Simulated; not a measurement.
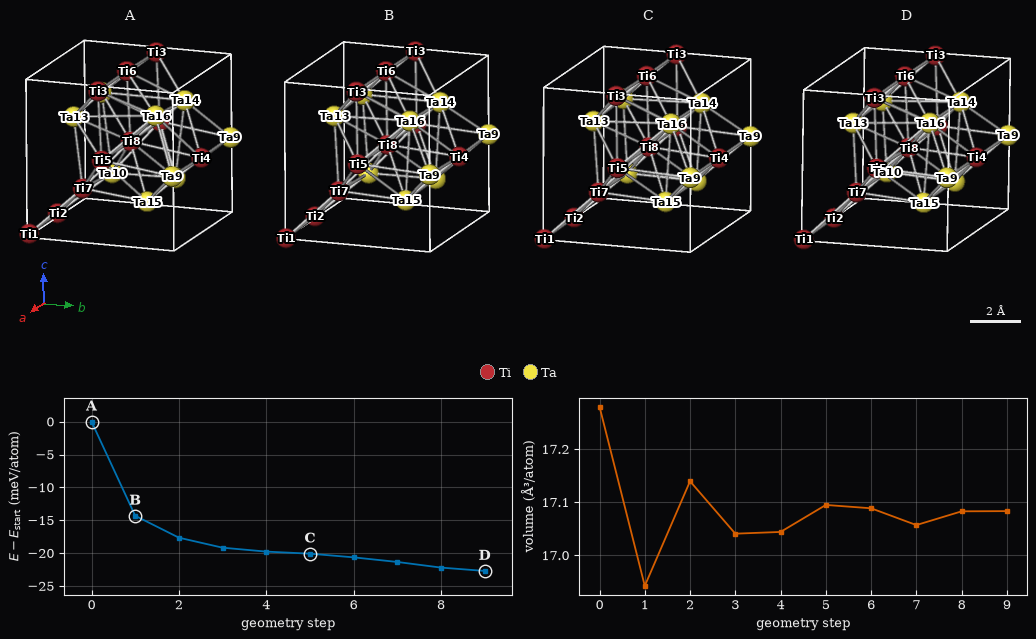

Frames of a relaxation of crystalline TaTi (a generated structure, set up in P1) (coarse preliminary run), marked on the history of the run. The picture is a ball-and-stick view of the cell of the calculation, reduced to other axes, seen slightly off an axis. Lengths and directions refer to the drawn axes.

Case: elements placed on the bcc lattice with unlike neighbours, relaxed further on a centred mesh.

These are results of DFT PBEsol, scalar-relativistic, plane waves, PAW, not measurements. Set-up: plane-wave cutoff 420 eV; k-point mesh 3 × 3 × 3; occupations gaussian; smearing width 0.1 eV; no spin polarisation; cell and atoms relaxed; force threshold 0.04 eV/Å; at most 25 steps.

Question: Describe the path.

Answer: The run was cut off at its time limit before it had confirmed the relaxation, so the last structure need not be the relaxed one. The largest move relative to the cell is that of a Ta atom, 0.17 Å along [−1 3 −3]. Largest moves by element: Ta 0.17 Å, Ti 0.12 Å. Cell: a 6.376 → 6.664 Å (+4.5 %), b 6.451 → 6.408 Å (−0.7 %), c 6.724 → 6.410 Å (−4.7 %), α 89.1° → 87.0°, β 88.9° → 89.9°. Volume −1.1 %. Some distances before and after: Ta–Ta 3.415 → 3.001 Å, Ti–Ti 3.799 → 3.412 Å, Ta–Ti 3.707 → 3.331 Å, Ti–Ti 3.793 → 3.441 Å. The space group stays P1 (No. 1). After 9 geometry steps the energy has fallen by 22.7 meV per atom. The largest force component goes from 0.45 to 0.056 eV/Å. The pressure goes from −0.51 to 0.01 GPa. From step 0 to 1: a Ta atom moves most (0.19 Å), volume −2.0 %, energy −14.3 meV per atom. From step 1 to 5: a Ta atom moves most (0.09 Å), volume +0.9 %, energy −5.8 meV per atom. From step 5 to 9: Ti atoms move most (0.06 Å), energy −2.6 meV per atom.

```tsv
step	E − E(0), meV/atom	largest force component, eV/Å	pressure, GPa	volume, Å³/atom
0	0.00	0.4544	-0.51	17.280
1	-14.31	0.2415	1.12	16.942
2	-17.65	0.1585	-0.89	17.140
3	-19.17	0.0830	0.04	17.041
4	-19.76	0.0585	0.07	17.044
5	-20.08	0.1226	-0.27	17.095
6	-20.64	0.1854	0.10	17.089
7	-21.34	0.0729	0.15	17.057
8	-22.19	0.0501	-0.03	17.083
9	-22.70	0.0563	0.01	17.083
```

The PBEsol cell relaxation behind this (16 atoms in its input) was stopped at its time limit after 3.3 min of wall time on 4 threads of Arm Neoverse V2, with a peak memory of 1.1 GiB. Launch command: `dft run input.yaml --threads 4 --pin off --max-ram 9216MiB --backend cpu --events-out ev --progress --plain --runs-dir out`. The host was shared, so the time is rough. The program was a development build.
